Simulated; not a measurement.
```
Ta N
1.0
     3.54770    0.00000    0.00000
     0.00000    3.54770    0.00000
     0.00000    0.00000    9.65882
Ta N
6 2
Direct
  0.00000 0.00000 0.50000
  0.50000 0.50000 0.00000
  0.50000 0.00000 0.25000
  0.00000 0.50000 0.75000
  0.00000 0.50000 0.25000
  0.50000 0.00000 0.75000
  0.00000 0.00000 0.00000
  0.50000 0.50000 0.50000
```

Space group I4/mmm; started from the TiAl3 (D0_22)_139 prototype, which need not be the ambient phase.

The calculation used an electronic-structure code, DFT r2SCAN, scalar-relativistic, plane waves, PAW.

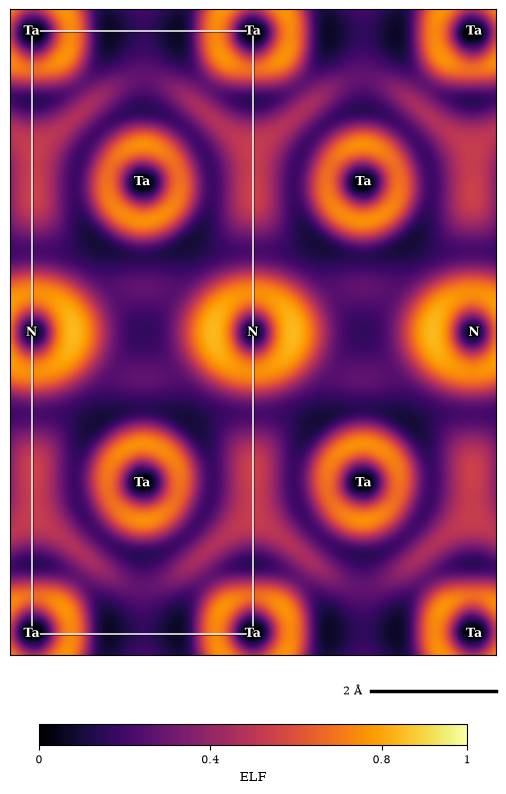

Ta$_{3}$N. Electron localisation function on the (100) plane of the conventional cell.

Core electrons are frozen (PAW), and the valence fields are smoothed inside the atomic spheres.

Q: Read the bonding off the picture.

A: The section cuts through Ta and N sites.
The features right at Ta lie inside the PAW spheres, where the map follows smoothed inner orbitals and isn't to be read closely.

Q: Does the calculation make it a metal, or give it a gap?

A: It has no gap at the Fermi level in this calculation; for some compounds with open d or f shells that is a failure of the functional, or of the magnetic order tried, and not a property.

Timing: the r2SCAN cell relaxation behind this (4 atoms in its input) took 4.5 min of wall time on one thread of Intel Xeon 6975P-C (Granite Rapids), with a peak memory of 1.3 GiB. Launch command: `dft run input.yaml --threads 1 --pin off --max-ram 2560MiB --backend cpu --events-out ev --progress --plain --runs-dir out`. The host was shared with other jobs. The program was a development build.
